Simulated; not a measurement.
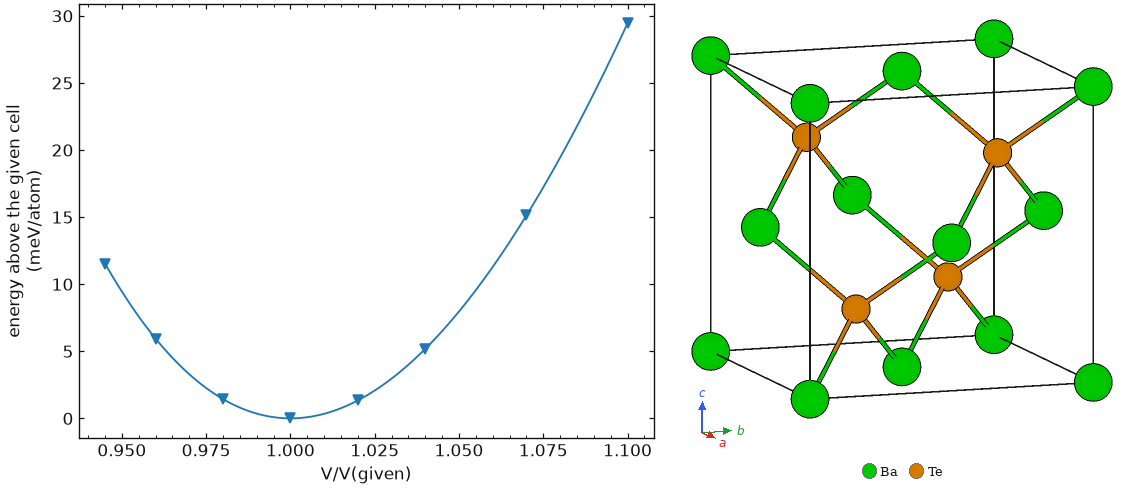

The plot gives the computed energy above the given cell against V/V(given) for BaTe, space group F-43m (No. 216) (cell built by us, not taken from a database). The conventional cell is drawn beside the plot.

Structure:
```
CELL_PARAMETERS angstrom
0.00000 3.91444 3.91444
3.91444 0.00000 3.91444
3.91444 3.91444 0.00000
ATOMIC_POSITIONS crystal
Ba 0.00000 0.00000 0.00000
Te 0.25000 0.25000 0.25000
```

Computed with an electronic-structure code: plane-wave density functional theory, PAW datasets, Gaussian smearing 0.05 eV: equation of state, the given cell scaled in volume with shape and atoms relaxed at each volume (as far as symmetry leaves them free); third-order Birch-Murnaghan fit. Level: PBE, no spin polarisation.

PAW set soft_2; wave cutoff 420 eV; k mesh 8×8×8; symmetry use detected.

V(given) is 59.98 Å³/atom.

This calculation gives: equilibrium volume 59.98 Å³/atom and bulk modulus 18.5 GPa.

Now Ba is replaced by Bi on all its sites, which gives BiTe in the same structure. What happens?

The equilibrium volume falls from 59.98 to 47.59 Å³/atom (−21 %) and the bulk modulus rises from 18.5 to 27.2 GPa (+47 %).

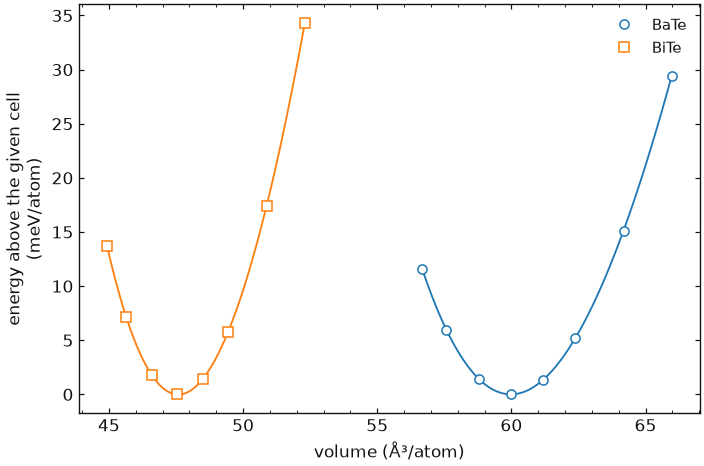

The two results together.

For BiTe, limits of the calculation: a displaced or strained cell of this compound lies below its relaxed cell.

V0 and the bulk modulus come from third-order Birch–Murnaghan fits.

Run times: 16 of the runs behind this (PBE single point; inputs of 2 atoms) needed 2.8 to 27 s of wall time each (median 3.6 s), on 2 threads of Arm Neoverse V1 or Arm Neoverse V2. Launch command: `dft run input.yaml --threads 2 --pin off --max-ram 2662MiB --backend cpu --events-out ev --progress --plain --runs-dir out`. The hosts were shared, and the program was a development build.
